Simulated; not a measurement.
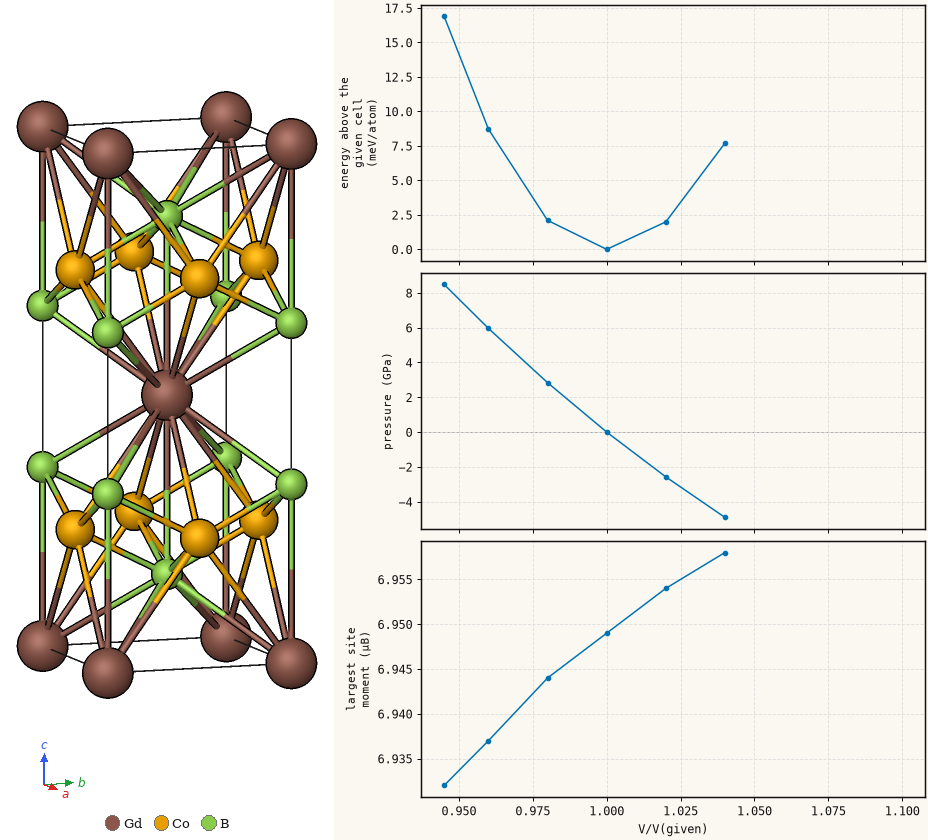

The plot gives the computed energy above the given cell, pressure and largest site moment against V/V(given) for GdCo₂B₂, space group I4/mmm (No. 139) (cell built by us, not taken from a database). The conventional cell is drawn beside the plot.

Cell as given: a = 5.412 Å, b = 5.412 Å, c = 5.412 Å, α = 141.65°, β = 141.65°, γ = 55.36°; 5 atoms.

Method: plane-wave density functional theory, PAW datasets, Gaussian smearing 0.05 eV: equation of state, the given cell scaled in volume with shape and atoms relaxed at each volume (as far as symmetry leaves them free); third-order Birch-Murnaghan fit. Level: PBE, collinear spin. The state reached is ferromagnetic.

| setting | value |
| --- | --- |
| PAW set | soft_2 |
| wave cutoff | 420 eV |
| k mesh | 12×12×12 |
| symmetry use | detected |

V(given) is 12.12 Å³/atom.

The points at V/V(given) 1.070 and 1.100 are left out of the plot. What values does the calculation give there?

```
V/V(given)  energy above the given cell (meV/atom)  pressure (GPa)  largest site moment (μB)
     1.070                                   22.46            -8.0                     6.964
     1.100                                   43.70           -10.6                     6.969
```

Keep in mind: not tested for a lower state.

Timing: 8 of the runs behind this (inputs of 5 atoms) needed 54 to 72 s of wall time each (median 60 s), on 4 threads of Arm Neoverse V2. Launch command: `dft run input.yaml --threads 4 --pin off --max-ram 8192MiB --backend cpu --events-out ev --progress --plain --runs-dir out`. The hosts were shared, and the program was a development build.
